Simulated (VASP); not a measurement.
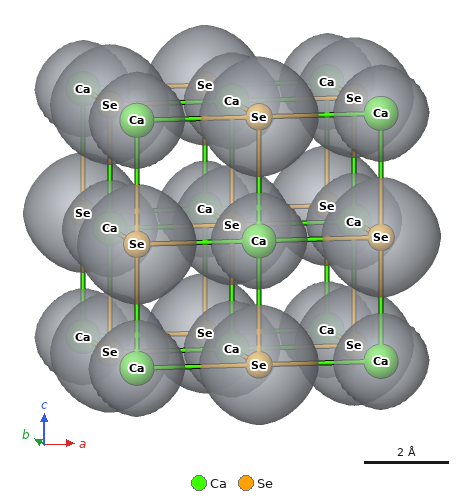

*CaSe. Isosurface of the valence charge density (pseudo) at 0.2 e/Å³ (grey), seen slightly off an axis. Sticks mark near contacts.*

Space group Fm-3m; a generated structure, not necessarily the stable one.

Theory: Kohn-Sham DFT of a periodic cell, PBE, VASP PAW PBE potentials, recommended (VASP).

In a PAW calculation such maps are meaningful between the atoms, not at the nuclei.

Which contacts does the surface bridge?

At this value the density breaks into separate islands; it holds about 80 % of the electrons treated as valence. It bridges none of the near contacts. It is pinched off along the sampled Ca–Se (2.98 Å) contacts. On the grid the lowest density along these lines, outside the cores, is 0.15 e/Å³ (Ca–Se, 2.98 Å).

Time and hardware: the VASP run behind this (2 atoms in its input) needed 44 s of wall time on one MPI rank of Intel Xeon Platinum 8259CL (Skylake/Cascade Lake). The host was shared with other jobs, which can slow a run.
